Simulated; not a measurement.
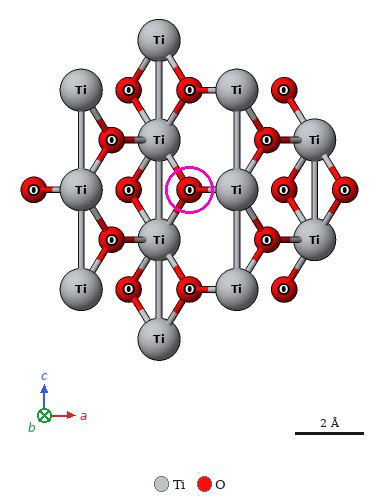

Perfect TiO2. The picture is a ball-and-stick view of the atoms within 4.6 Å of one point, in a slice 4.2 Å thick across the line of sight, seen along the b axis.

Computed with DFT, PBEsol, PAW, plane waves. (plane-wave cutoff 420 eV; k-point mesh 1 × 1 × 1; mesh shifted by (0.25, 0.25, 0.25); collinear spin) Fermi-Dirac smearing of 0.01 eV. The axes drawn are those of the host's conventional cell.

An oxygen atom is replaced by titanium at the ringed place, in charge state 0. The supercell has 72 sites, and the atoms are relaxed at the host's cell.

**Predict the relaxed surroundings of the defect.**

In the host the O atom has 3 Ti at 1.94 to 1.98 Å; the Ti atom ends with 5 O at 1.93 to 2.03 Å. Of the host's atoms, a titanium atom moves furthest from its site, by 0.35 Å. The Ti atom itself moves about 1.61 Å from where it was put, the exact value depending on how a shift of the host is counted. The cell's net moment is 2.00 μB.

The relaxed defect, seen from the same direction:

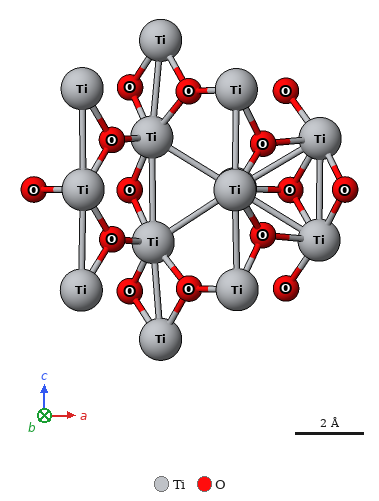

The PBEsol relaxation behind this (72 atoms in its input) needed 62 s (wall time) on one NVIDIA GB300 GPU, with 8 threads of Arm Neoverse V2. Launch command: `dft run in.yaml --threads 8 --pin off --max-ram 118750MiB --runs-dir r --events-out ev --progress --plain --backend cuda --devices 0,`. The machine was shared, so the time is rough. The program was a development build.
